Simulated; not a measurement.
## Band-structure calculation of SiC

The run: band-structure calculation of SiC (P6₃mc, 8 atoms in the cell). Method and program: DFT, PBE, plane waves, PAW, no spin polarisation.

The structure was built on a prototype by a generator. The geometry comes from this level: r2SCAN.

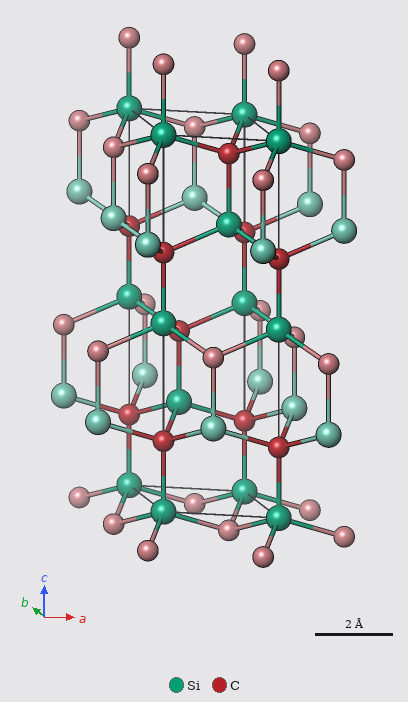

*The structure as given in the input (ball-and-stick view of the cell of the calculation, seen slightly off an axis; neighbours outside the cell are drawn fainter).*

Near neighbours in the crystal (not all of them lie inside the picture): Si has 4 C at 1.88 to 1.89 Å; C has 4 Si at 1.88 to 1.89 Å.

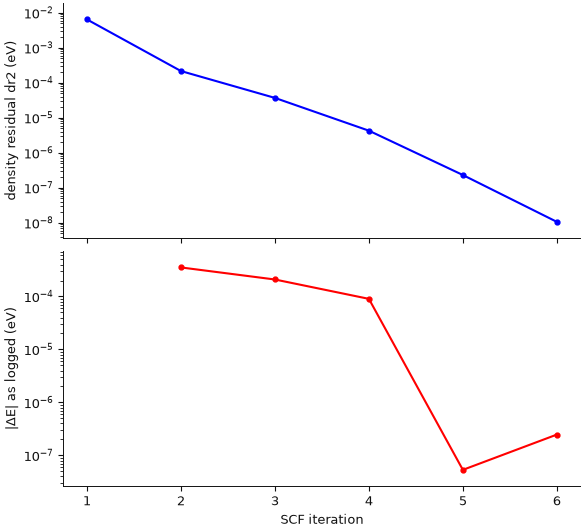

*Convergence of the self-consistent field: density residual dr2 and size of the energy change against the SCF iteration.*

The residual falls at every step.

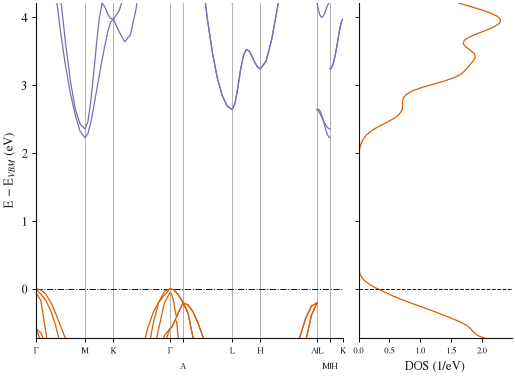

*Band structure along Γ–M–K–Γ–A–L–H–A|L–M|H–K and density of states (the curve is built from the levels of the k mesh with Gaussians 0.3 eV wide, which also blur the band edges), with energies from the valence-band top.*

There is a gap of 2.23 eV on this path, indirect, from Γ to M.

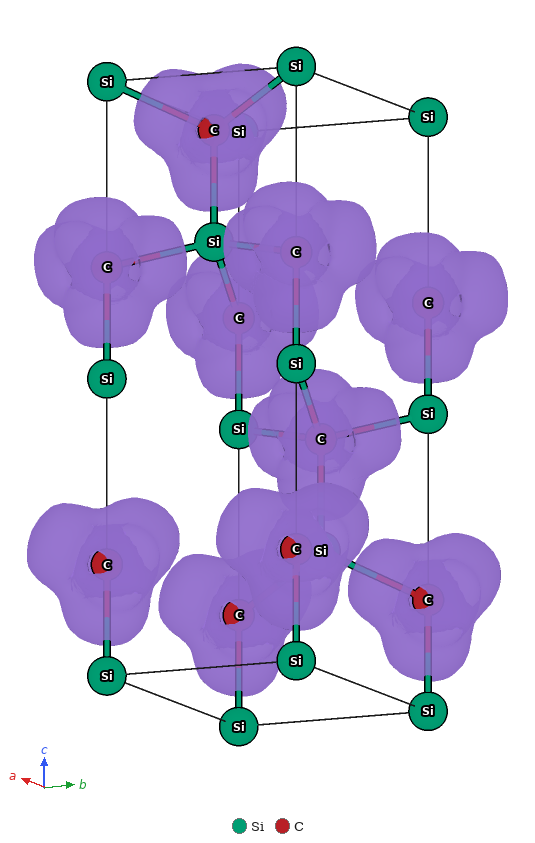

*Isosurface of the ELF at 0.7 (purple), seen at an oblique angle. Only the valence region is drawn (cores and ρ < 0.01 e/Å³ removed). Sticks mark near contacts. The outline is the cell set on symmetry axes.*

In a PAW calculation such maps are meaningful between the atoms, not at the nuclei.

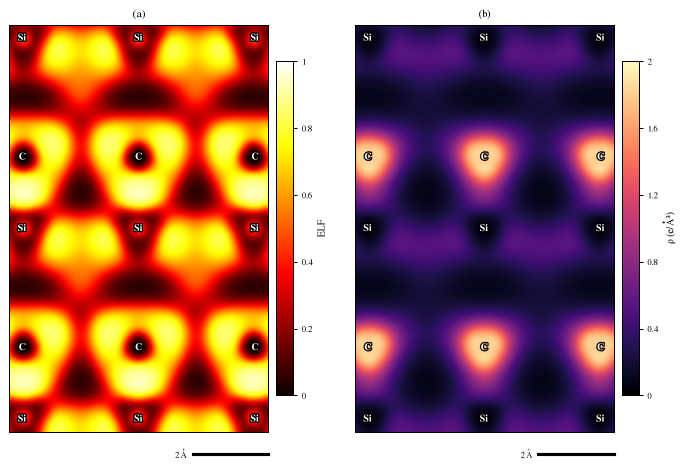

*(a) ELF; (b) valence charge density (pseudo) on the (010) plane of the conventional cell.*

Atoms in the plane: Si and C. Si–C (1.89 Å): ρ is about 0.88 e/Å³ halfway; the ELF peaks at about 0.95 between the atoms (a covalent bond). Away from the nuclei the density in this plane falls to 0.09 e/Å³ at its lowest.

These pictures come from the run below.

**Input file**
```yaml
crystal:
  lattice:
    - [3.0775550333, 0.0, 0.0]
    - [-1.5387775167, 2.6652408404, 0.0]
    - [0.0, 0.0, 10.0767227833]
  atoms:
    - { symbol: Si, position: [0.0, 0.0, -0.0001405665] }
    - { symbol: Si, position: [0.3333333333, 0.6666666667, 0.2499083816] }
    - { symbol: Si, position: [0.0, 0.0, 0.4998594335] }
    - { symbol: Si, position: [0.6666666667, 0.3333333333, 0.7499083816] }
    - { symbol: C, position: [0.0, 0.0, 0.1872833959] }
    - { symbol: C, position: [0.3333333333, 0.6666666667, 0.4379487892] }
    - { symbol: C, position: [0.0, 0.0, 0.6872833959] }
    - { symbol: C, position: [0.6666666667, 0.3333333333, 0.9379487892] }
kpoints:
  mp_grid: { grid: [12, 12, 4] }
  band_path:
    path:
      - [[0.0, 0.0, 0.0], [0.5, -2.616268767816e-17, -3.98229309388e-34], [0.3333333333333, 0.3333333333333, -5.069315850067e-34], [0.0, 0.0, 0.0], [2.289483961527e-52, 5.653042313169e-52, 0.5], [0.5, -2.616268767816e-17, 0.5], [0.3333333333333, 0.3333333333333, 0.5], [2.289483961527e-52, 5.653042313169e-52, 0.5]]
      - [[0.5, -2.616268767816e-17, 0.5], [0.5, -2.616268767816e-17, -3.98229309388e-34]]
      - [[0.3333333333333, 0.3333333333333, 0.5], [0.3333333333333, 0.3333333333333, -5.069315850067e-34]]
    npoints: 10
hamiltonian:
  xc: pbe
scf:
  occupations: { method: fermi_dirac, width: 0.02 }
  n_extra_bands: 6
output:
  forces: true
  stress: true
  eigenvalues: true
  write_density: true
  write_potential: true
  elf: true
  volumetric_format: npy
```

Launched with:
```bash
dft run input.yaml --threads 4 --pin off --max-ram 7372MiB --backend cpu --events-out ev --progress --plain --runs-dir out
```

**What the program printed**
```
scf.n_extra_bands = 6 over 16 filled bands (N_el = 32.0): the run solves 22 bands
Engine: dft, x86_64-unknown-linux-gnu
Pseudopotentials: kind: paw
Pseudopotential: Si, paw, valence charge 4, recommended cutoff 420 eV (normal), Si.paw
Pseudopotential: C, paw, valence charge 4, recommended cutoff 420 eV (normal), C.paw
Functional definition: PBE
  parameter kappa = 0.804
  parameter beta = 0.06672455060314922
  exchange = pbe_x(kappa = kappa, mu = beta*pi^2/3)
  correlation = pbe_c(beta = beta)
Crystal: 8 atoms, lattice volume = 82.654 Å³
Basis set: ecut = 420 eV, 1605 PW (Γ), exchange–correlation on 48×48×144 points (8 copies of the dense FFT grid, shifted against one another)
Bands: 22, of which v1, the nominal top of the filled ones, is band 16 counted from 1 (15 counted from 0)
Symmetry: 12 space group operations
Space group: P63mc (ITA 186), of the structure as read, at distance tolerance 4.4e-5 Å
k-points: 57 of 576 (time reversal used)
Non-local potential: Si, projectors of the file, l = 0: 2, l = 1: 2, l = 2: 2
Non-local potential: C, projectors of the file, l = 0: 2, l = 1: 2, l = 2: 1
PAW form: soft (Blöchl's): semilocal exchange-correlation on the pseudo side does not see the compensation charge
PAW one-centre angular grid: Si, 110 points (default); XC on 64 Gauss nodes
PAW one-centre angular grid: C, 110 points (default); XC on 64 Gauss nodes
Initial density: superposition of atomic densities (neutral atoms: chi_scale 0, normalization atom), corrected by the library's trained network
Initial wavefunctions: pseudopotential atomic-orbital guess
Functional: x = pbe(κ = 0.804, μ = 0.2195149727645171), c = pbe(β = 0.06672455060314922)
SCF iter   1: F=—  HF=-3548.632134 eV  |F-HF|=—  |Δ(HF+E_count)|=         —  Δρ=2.69e-3  dr2=6.44e-3  ethr=1.77e-3  ⟨swp⟩=7.0  Hψ=7300  notcnv=0
preconditioner: auto → none  [insulator: Δε(μ)=2.199 eV  Ē_g=11.342 eV  σ=0.020 eV  W_gap=1.00  n_scr=6 (ndim 8)  ℏωp=23.1 eV  f_vac=0.000  D(μ)=0.00/eV (n_scr^D=0)  ε∞_Penn≈5.1]
SCF iter   2: F=—  HF=-3548.631780 eV  |F-HF|=—  |Δ(HF+E_count)|=   3.53e-4  Δρ=7.56e-4  dr2=2.16e-4  ethr=2.01e-5  ⟨swp⟩=2.3  Hψ=2742  notcnv=0  defer=89
SCF iter   3: F=—  HF=-3548.631989 eV  |F-HF|=—  |Δ(HF+E_count)|=   2.09e-4  Δρ=3.24e-4  dr2=3.69e-5  ethr=6.74e-7  ⟨swp⟩=2.3  Hψ=2130  notcnv=0  defer=89
SCF iter   4: F=—  HF=-3548.632079 eV  |F-HF|=—  |Δ(HF+E_count)|=   9.01e-5  Δρ=5.21e-5  dr2=4.27e-6  ethr=1.15e-7  ⟨swp⟩=2.0  Hψ=2059  notcnv=0  defer=89
SCF iter   5: F=—  HF=-3548.632079 eV  |F-HF|=—  |Δ(HF+E_count)|=   5.33e-8  Δρ=1.80e-5  dr2=2.31e-7  ethr=1.33e-8  ⟨swp⟩=2.0  Hψ=1818  notcnv=0  defer=89
SCF iter   6: F=-3548.632079 eV  HF=-3548.632079 eV  |F-HF|=1.23e-8  |Δ(HF+E_count)|=   2.47e-7  Δρ=4.41e-6  dr2=1.06e-8  ethr=3.13e-10  ⟨swp⟩=13.2  Hψ=9148  notcnv=0
SCF 1 converged in 6 iterations: F = -3548.632079 eV  dr2 = 1.06e-8
  greatest PAW one-centre occupation: 0.646 electrons in one spin orbital (limit 2), on the C atom at site 5 (counted from 0), in its partial waves of l = 0
NSCF: frozen V_eff on 93 k-points
SCF converged after 6 iterations
Free energy (F): -3548.632079 eV
Harris-Foulkes:  -3548.632079 eV  (|F-HF|=1.23e-8)
Internal energy: -3548.632079 eV  (E = F + TS)
E sigma→0 (E₀):  -3548.632079 eV
Fermi energy:    10.677357 eV
--- Per-component energies (eV) ---
  E_band       = 115.197087
  E_kinetic    = 543.214323
  E_local      = -418.907475  (includes V_loc(G=0)·N_el)
  E_nonlocal   = 207.414615
  E_hartree    = 129.009332
  E_xc         = -422.163519
  E_vxc        = -437.680426  (∫ρ·V_xc dr)
  E_paw        = -2448.366331  (= ΣΔE_a)
  E_vpaw       = -36.862323  (= ΣTr[D̂ρ^β])
  E_aug_tail   = 0.000050  (compensation charges beyond the density's cutoff)
  E_ewald      = -1138.833075
  E_smearing   = -0.000000  (= −TS)
  E_closure    = 0.000000  (closes the sum)
  Σ components = -3548.632079   (vs F -3548.632079, Δ=0.00e0)
--- Forces (eV/Å), atoms counted from 1 ---
  atom   1  Si    -0.00000000     0.00000000    -0.00415149
  atom   2  Si    -0.00000000     0.00000000     0.00532176
  atom   3  Si    -0.00000000    -0.00000000    -0.00415149
  atom   4  Si     0.00000000    -0.00000000     0.00532176
  atom   5  C      0.00000000    -0.00000000     0.00458386
  atom   6  C     -0.00000000     0.00000000    -0.00573621
  atom   7  C      0.00000000     0.00000000     0.00458386
  atom   8  C      0.00000000    -0.00000000    -0.00573621
  max |Σ_I F_I| component: 3.58e-5 eV/Å
--- Stress (GPa, compression-positive) ---
        3.549495      -0.000000       0.000000
       -0.000000       3.549495      -0.000000
       -0.000000      -0.000000       3.425620
  P = ⅓ Tr σ = 3.5082 GPa (35.082 kbar)
--- Band table (eV; the first three rows and the last of 57) ---
  k-point 0: bands = ["-5.9275", "-4.7494", "-4.7127", "-2.3573", "0.9463", "5.1795", "5.2211", "8.3786", "8.3786", "8.8396", "8.8396", "8.9813", "8.9813", "9.5121", "9.5647", "9.5647", "14.6594", "15.2384", "15.8463", "15.8826", "16.5470", "16.5470"]
  k-point 1: bands = ["-5.8510", "-5.2467", "-4.0935", "-2.6899", "1.4027", "3.7686", "6.6563", "8.4154", "8.4154", "8.6865", "8.6865", "9.0833", "9.1515", "9.1515", "9.5091", "9.5091", "14.7135", "15.0899", "16.0666", "16.1120", "16.5904", "16.5904"]
  k-point 2: bands = ["-5.6227", "-5.6227", "-3.3753", "-3.3753", "2.4551", "2.4551", "8.0190", "8.0190", "8.5223", "8.5223", "8.5223", "8.5223", "9.3585", "9.3585", "9.3585", "9.3585", "14.8679", "14.8679", "16.3240", "16.3240", "16.6367", "16.6367"]
  k-point 56: bands = ["-1.3250", "-1.3250", "-1.2474", "-1.2474", "2.1969", "2.1969", "2.5060", "2.5060", "3.8217", "3.8217", "4.5465", "4.5465", "6.8125", "6.8125", "7.1155", "7.1155", "12.8070", "12.8070", "16.2447", "16.2447", "16.2790", "16.2790"]
```

**File rho_z.tsv**
```
# z_ang	rho[e/angstrom^3]
# format = dft-planar-average/11
# lattice	3.077555033	0.000000000	0.000000000
# lattice	-1.538777517	2.665240840	0.000000000
# lattice	0.000000000	0.000000000	10.076722783
# sites	8
# site	14	0.000000000	0.000000000	-0.001416450
# site	14	-0.000000000	1.776827227	2.518257483
# site	14	0.000000000	0.000000000	5.036944942
# site	14	1.538777517	0.888413613	7.556618874
# site	6	0.000000000	0.000000000	1.887202862
# site	6	-0.000000000	1.776827227	4.413088542
# site	6	0.000000000	0.000000000	6.925564254
# site	6	1.538777517	0.888413613	9.451449934
0.000000	4.159486e-1
0.139954	3.347001e-1
0.279909	2.739556e-1
0.419863	2.365189e-1
0.559818	2.181080e-1
0.699772	2.123933e-1
0.839727	2.161906e-1
0.979681	2.311717e-1
1.119636	2.615969e-1
1.259590	3.104763e-1
1.399545	3.762981e-1
1.539499	4.515840e-1
1.679454	5.252791e-1
1.819408	5.869709e-1
1.959363	6.246455e-1
2.099317	6.236665e-1
2.239272	5.784479e-1
2.379226	5.007590e-1
2.519181	4.119938e-1
2.659135	3.318007e-1
2.799090	2.720063e-1
2.939044	2.351753e-1
3.078999	2.170077e-1
3.218953	2.112101e-1
3.358908	2.146241e-1
3.498862	2.289424e-1
3.638817	2.585064e-1
3.778771	3.065724e-1
3.918726	3.720270e-1
4.058680	4.478207e-1
4.198634	5.229993e-1
4.338589	5.866825e-1
4.478543	6.263214e-1
4.618498	6.270202e-1
4.758452	5.828900e-1
4.898407	5.053812e-1
5.038361	4.159486e-1
5.178316	3.347001e-1
5.318270	2.739556e-1
5.458225	2.365189e-1
5.598179	2.181080e-1
5.738134	2.123933e-1
5.878088	2.161906e-1
6.018043	2.311717e-1
6.157997	2.615969e-1
6.297952	3.104763e-1
6.437906	3.762981e-1
6.577861	4.515840e-1
6.717815	5.252791e-1
6.857770	5.869709e-1
6.997724	6.246455e-1
7.137679	6.236665e-1
7.277633	5.784479e-1
7.417588	5.007590e-1
7.557542	4.119938e-1
7.697497	3.318007e-1
7.837451	2.720063e-1
7.977406	2.351753e-1
8.117360	2.170077e-1
8.257315	2.112101e-1
8.397269	2.146241e-1
8.537223	2.289424e-1
8.677178	2.585064e-1
8.817132	3.065724e-1
8.957087	3.720270e-1
9.097041	4.478207e-1
9.236996	5.229993e-1
9.376950	5.866825e-1
9.516905	6.263214e-1
9.656859	6.270202e-1
9.796814	5.828900e-1
9.936768	5.053812e-1
```

**Results in brief**

| quantity | value |
| --- | --- |
| outcome | converged |
| space group (tolerance 0.01 Å) | P6₃mc (186) |
| electrons treated | 32 |
| free energy | −3548.6321 eV |
| Fermi energy | 10.677 eV |
| gap on the k-point mesh | 2.23 eV |
| pressure | 3.51 GPa |
| largest force (length of the vector) | 0.006 eV/Å |
| hardware | 4 threads of Intel Xeon @ 2.90GHz (Ice Lake), 16 GiB of memory available, shared host |
| wall time | 4.2 s (CPU time 16 s) |
| peak memory | 0.49 GiB |
